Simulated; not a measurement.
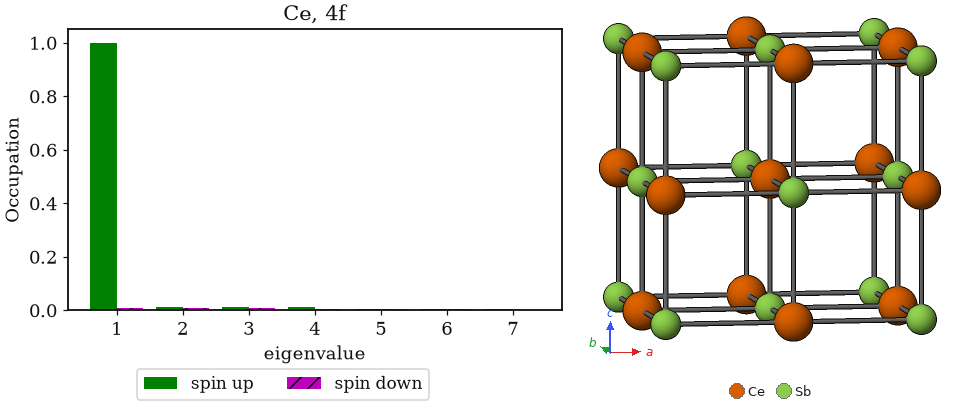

Eigenvalues of the local occupation matrix of the f shell (Löwdin-orthogonalised atomic projectors). The structure is drawn too.

Structure: CeSb, space group Fm-3m (No. 225), 2 atoms in the cell, rocksalt type; a = 4.52 Å, b = 4.52 Å, c = 4.52 Å, α = 60.00°, β = 60.00°, γ = 60.00°.

Method: DFT PBE+U by linear response, scalar-relativistic, plane waves, PAW, spin-polarised, 8×8×8 k mesh.

What configuration do these occupations show?

Counting eigenvalues over 0.6 as filled, Ce has 1 filled f state (f¹), 1 up and 0 down; the eigenvalues sum to 1.1.

The run may have settled in a state above the lowest, so this need not be the ground state.

Cost: the run behind this (2 atoms in its input) needed 86 s (wall time) on 4 threads of Intel Xeon Platinum 8375C (Ice Lake), with a peak memory of 0.85 GiB. The host was shared with other jobs. The program was a development build.
